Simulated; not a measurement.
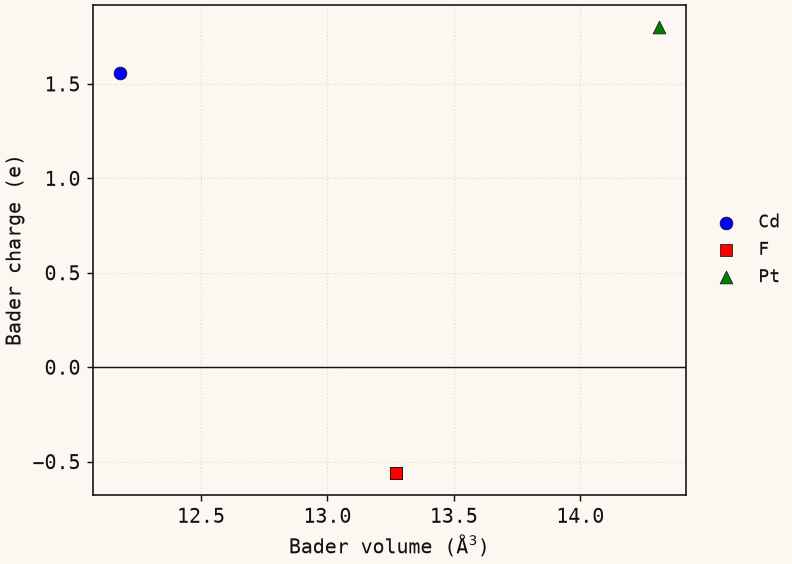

Write a caption with the findings.

Bader charges of the atoms (positive: electrons lost), against the volumes of their basins. System: CdPtF₆, space group R-3 (No. 148), 8 atoms in the cell. Computed with an electronic-structure code: DFT with PBE, PAW plane waves, no spin polarisation, 6×6×6 k mesh, Fermi-Dirac smearing of 0.017 eV.

The Bader charges are Pt +1.80 e, Cd +1.56 e and F −0.56 e. Summed over the cell, Pt gives up most (1.8 e) and F takes most (3.4 e). Pt has the largest basins, 14.3 Å³ on average, and Cd the smallest, 12.2 Å³.

The structure was built from a prototype or by substitution, so it need not be a known phase. The atoms aren't at rest in this cell (largest force 2.9 eV/Å), so the relaxed material can differ. Spin-orbit coupling is left out, which matters for Pt.

Cost: the run behind this (8 atoms in its input) took 90 s on one thread (processor not recorded). The program was a development build.
